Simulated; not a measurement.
Input of the run:

```
crystal:
  lattice:
    - [3.1864009824, 0.0, 0.0]
    - [0.0, 3.1904800481, 0.0]
    - [0.0, 0.0, 3.224814682]
  atoms:
    - { symbol: Te, position: [0.0, 0.0, 0.5] }
basis:
  ecutwfc: 500
kpoints:
  mp_grid: { grid: [18, 18, 16] }
  band_path:
    path:
      - [[0.0, 0.0, 0.0], [0.5, 0.0, 0.0], [0.5, 0.5, 0.0], [0.0, 0.5, 0.0], [0.0, 0.0, 0.0], [0.0, 0.0, 0.5], [0.5, 0.0, 0.5], [0.5, 0.5, 0.5], [0.0, 0.5, 0.5], [0.0, 0.0, 0.5]]
      - [[0.5, 0.0, 0.0], [0.5, 0.0, 0.5]]
      - [[0.0, 0.5, 0.0], [0.0, 0.5, 0.5]]
      - [[0.5, 0.5, 0.0], [0.5, 0.5, 0.5]]
    npoints: 14
hamiltonian:
  xc: r2scan
scf:
  occupations: { method: gaussian, width: 0.1 }
  n_extra_bands: 6
output:
  forces: true
  stress: true
  eigenvalues: true
  populations: true
  dos: { projected: true, de: 0.02, nscf_kmesh: { grid: [22, 22, 20] } }
  bader: true
  write_density: true
  write_potential: true
  elf: true
  volumetric_format: npy
```

Run as:
```bash
dft run input.yaml --threads 1 --pin off --max-ram 2560MiB --backend cpu --events-out ev --progress --plain --runs-dir out
```

What will the band structure and density of states look like? The path is Γ–X–S–Y–Γ–Z–U–R–T–Z|X–U|Y–T|S–R.

A metal: 3 bands cross the Fermi level along this path. Bands cross the Fermi level on every line of the path. At R the nearest levels lie 3.09 eV below and 4.76 eV above the Fermi level. The density of states at the Fermi level is about 0.56 per eV and cell (mean within 0.25 eV).

The structure is an invented one, so it need not be a known or stable phase.

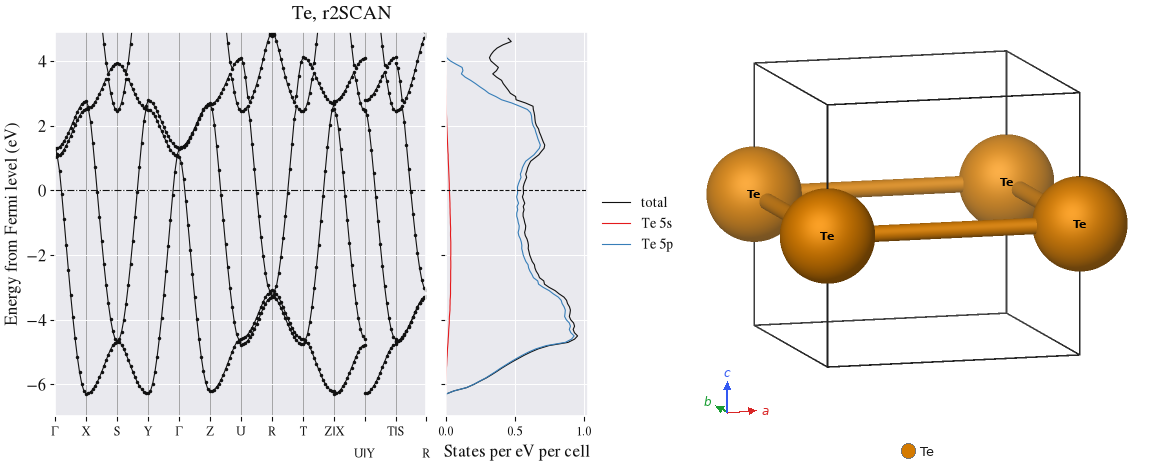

Band structure and density of states, beside the structure. Energies are counted from the Fermi level. The partial curves are projected on Löwdin-orthogonalised atomic shells.

Timing: the r2SCAN single point behind this took 2.9 min of wall time on one thread of Intel Xeon at 2.5 GHz (Skylake/Cascade Lake), with a peak memory of 0.94 GiB. The host was shared, so the time is rough. The program was a development build.
